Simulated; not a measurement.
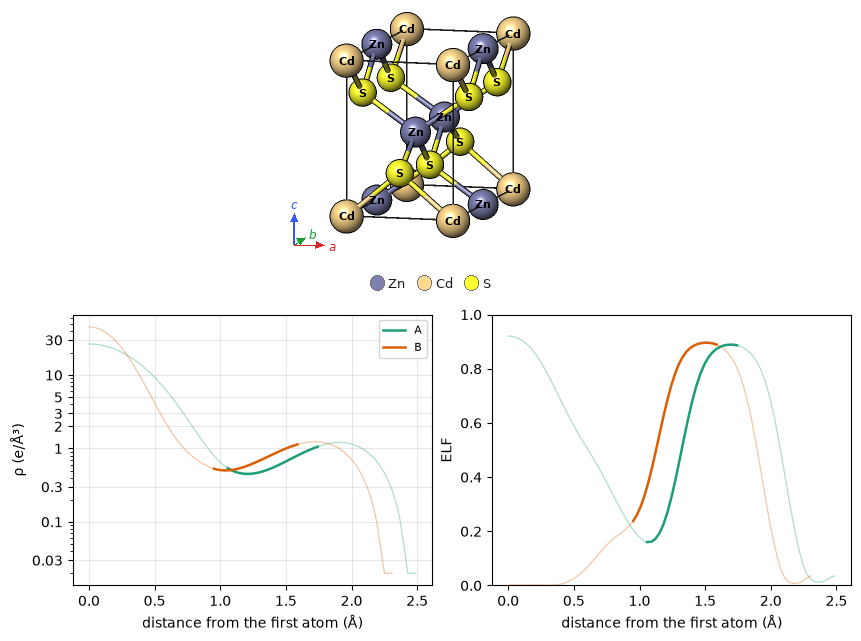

Zn$_{3}$CdS$_{4}$. Valence charge density (pseudo) and ELF along straight lines between neighbouring atoms. Thin, pale parts lie inside the atomic spheres. The structure is drawn too.

Space group Pmm2; a structure generated by program, which may or may not match a known phase; changed on purpose from its base cell (volume × 0.94, shape and atoms relaxed); computed pressure about 5 GPa in this cell.

Theory: DFT PBE, scalar-relativistic, plane waves, PAW.

In a PAW calculation such maps are meaningful between the atoms, not at the nuclei.

### Which curve belongs to which contact (Cd–S and Zn–S)? The first atom named is at distance zero.

Curve A: Cd–S (2.49 Å): the density is about 0.45 e/Å³ at the midpoint; the ELF peaks at about 0.90 in the valence shell of S, 0.8 Å from its nucleus, and is about 0.35 at the midpoint. Curve B: Zn–S (2.31 Å): ρ is about 0.54 e/Å³ halfway; the ELF peaks at about 0.90 in the valence shell of S, 0.8 Å from its nucleus, and is about 0.55 at the midpoint.

Run time: the PBE fixed-volume relaxation behind this (8 atoms in its input) took 22 s (wall time) on 4 threads of Intel Xeon 6975P-C (Granite Rapids), with a peak memory of 0.79 GiB. The host was shared, and the program was a development build.
